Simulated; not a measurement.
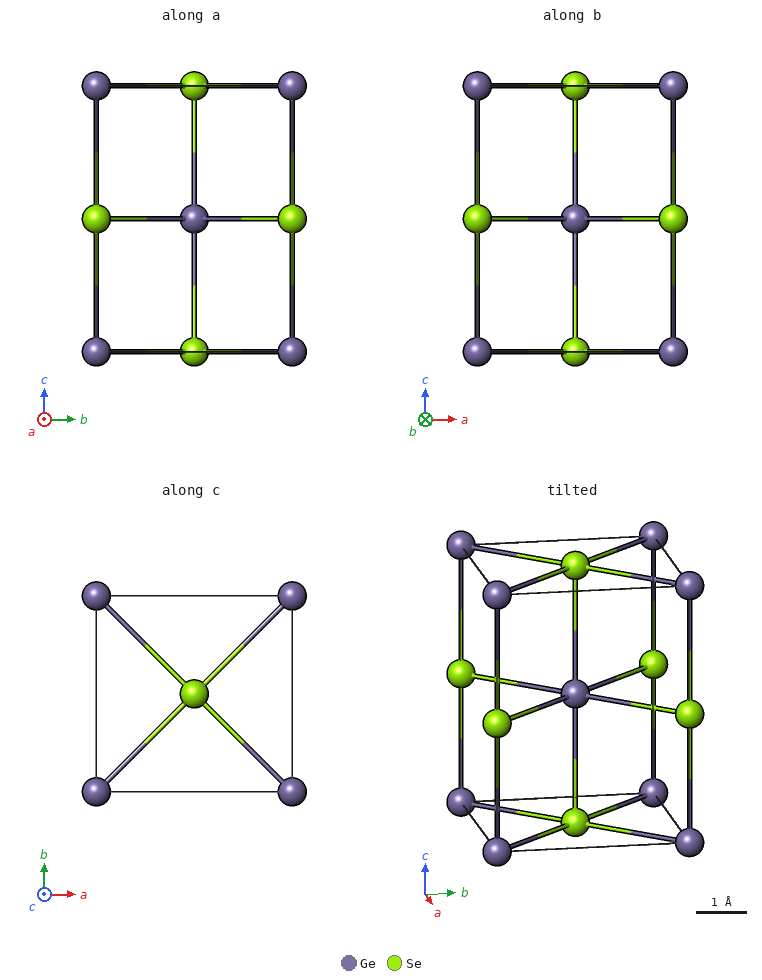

The figure gives a ball-and-stick picture of the atoms, viewed along the a axis, along the b axis, along the c axis and slightly off an axis. The lines enclose the conventional unit cell; boundary atoms appear with their images.

Lattice parameters: a = 3.9752 Å, b = 3.9752 Å, c = 5.3969 Å, α = 90.000°, β = 90.000°, γ = 90.000°.

Q: Transcribe the picture into a CIF in P1 with every atom of the cell.

A:
```cif
data_structure
_symmetry_space_group_name_H-M 'P 1'
_symmetry_Int_Tables_number 1
_cell_length_a 3.9752
_cell_length_b 3.9752
_cell_length_c 5.3969
_cell_angle_alpha 90.000
_cell_angle_beta 90.000
_cell_angle_gamma 90.000
_cell_volume 85.28
loop_
_atom_site_label
_atom_site_type_symbol
_atom_site_fract_x
_atom_site_fract_y
_atom_site_fract_z
_atom_site_occupancy
Ge1 Ge 0.0000 0.0000 0.0000 1
Se1 Se 0.0000 0.0000 0.5000 1
Ge2 Ge 0.5000 0.5000 0.5000 1
Se2 Se 0.5000 0.5000 0.0000 1
```

It goes back to a structure type filled with these elements by a generator (whether the compound takes this form wasn't checked). The cell was then strained or its atoms displaced on purpose. It was the input of a calculation with the program.

At this level of theory the run's own cell isn't at rest (compressed, at 4 GPa), so its distances can differ from those at equilibrium, the more so the softer the solid.

The PBE single point behind this (2 atoms in its input) took 1.3 s of wall time on 2 threads of AMD EPYC 7R13 (Zen 3), with a peak memory of 0.49 GiB. The command was `dft run input.yaml --threads 2 --pin off --max-ram 29491MiB --backend cpu --events-out ev --progress --plain --runs-dir out`. The host was shared, and the program was a development build.
